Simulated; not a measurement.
```
Sn Cl
1.0
     6.81767    0.00000    0.00000
     0.00000    6.81767    0.00000
     0.00000    0.00000    4.04667
Sn Cl
2 4
Direct
  0.00000 0.00000 0.50000
  0.50000 0.50000 0.50000
  0.26044 0.76044 0.16251
  0.73956 0.23956 0.16251
  0.76044 0.73956 0.83749
  0.23956 0.26044 0.83749
```

Space group P-42₁m; a structure generated by program, which may or may not match a known phase.

The calculation used DFT PBE, scalar-relativistic, plane waves, PAW.

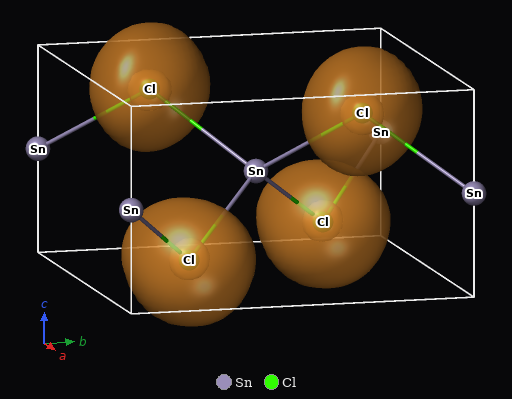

SnCl$_{2}$. Isosurface of the ELF at 0.7 (orange), seen slightly off an axis. Core shells and regions of very low density are left out. Sticks mark near contacts.

In a PAW calculation such maps are meaningful between the atoms, not at the nuclei.

Question: Where are the electrons localised?

Answer: The surface consists of four regions wrapped around Cl (the valence shell of each), counted in one cell of 6 atoms. Regions shared between cells count once. Along the contacts the grid gives the following. Sn–Cl (2.77 Å): the ELF peaks at about 0.85 in the valence shell of Cl, 0.8 Å from its nucleus, and drops to about 0.25 between the two atoms (no shared electron pair shows on this line).

Question: Metal or insulator at this level of theory?

Answer: It is gapped, with a Kohn–Sham gap of 0.73 eV at the computed k-points, an upper bound to the gap of this method.

Timing: the PBE cell relaxation behind this (6 atoms in its input) took 38 s of wall time on one thread of Intel Xeon Platinum 8488C (Sapphire Rapids), with a peak memory of 0.52 GiB. Launch command: `dft run input.yaml --threads 1 --pin off --max-ram 2560MiB --backend cpu --events-out ev --progress --plain --runs-dir out`. The host was shared, so the time is rough. The program was a development build.
